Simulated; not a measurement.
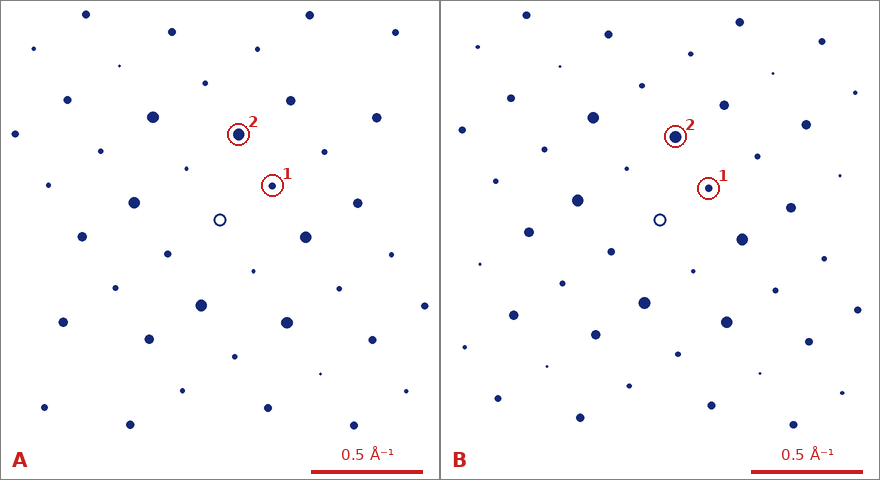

Kinematic electron diffraction patterns (300 kV, B = 0.5 Å², same scale) along [1-10] of the run's own cell, for the start and the end of one relaxation of HfGa2 with DFT, PAW plane waves, r2scan. k mesh 9×9×9. The start is a generated model structure, and the relaxation ends in the nearest stationary point of its symmetry, not necessarily the ground state. Spot 1 is -1 -1 0 and spot 2 is -1 -1 -1 in both.

Start structure:

```yaml
crystal:
  lattice:
    - [2.18093, 3.77748, 0.00000]
    - [-2.18093, 3.77748, 0.00000]
    - [0.00000, 0.00000, 3.60061]
  atoms:
    - { symbol: Hf, position: [0.00000, 0.00000, 0.00000] }
    - { symbol: Ga, position: [0.33330, 0.33340, 0.50000] }
    - { symbol: Ga, position: [0.66660, 0.66670, 0.50000] }
```

Q: Which pattern belongs to the start structure, and which to the relaxed one?

A: B is the start: its cell gives d(1) = 3.777 Å, d(2) = 2.606 Å and an angle of 46.4°. A is the relaxed structure, with d(1) = 3.530 Å (-6.6 %), d(2) = 2.517 Å (-3.4 %) and 44.5°.

Q: Summarise the relaxation behind the change.

A: The volume changed by -12.9 % to 17.22 Å³ an atom; the fractional coordinates hardly changed; the space group stayed P6/mmm (No. 191); the free energy fell by 140 meV an atom. Relaxed cell: a = 4.076 Å, b = 4.076 Å, c = 3.590 Å, α = 90.00°, β = 90.00°, γ = 60.00°.

Time and hardware: the run behind this (3 atoms in its input) took 2.5 min (wall time) on 2 threads of Arm Neoverse N1, with a peak memory of 0.59 GiB. The command was `dft run input.yaml --threads 2 --pin off --max-ram 2560MiB --backend cpu --events-out ev --progress --plain --runs-dir out`. The host was shared, and the program was a development build.
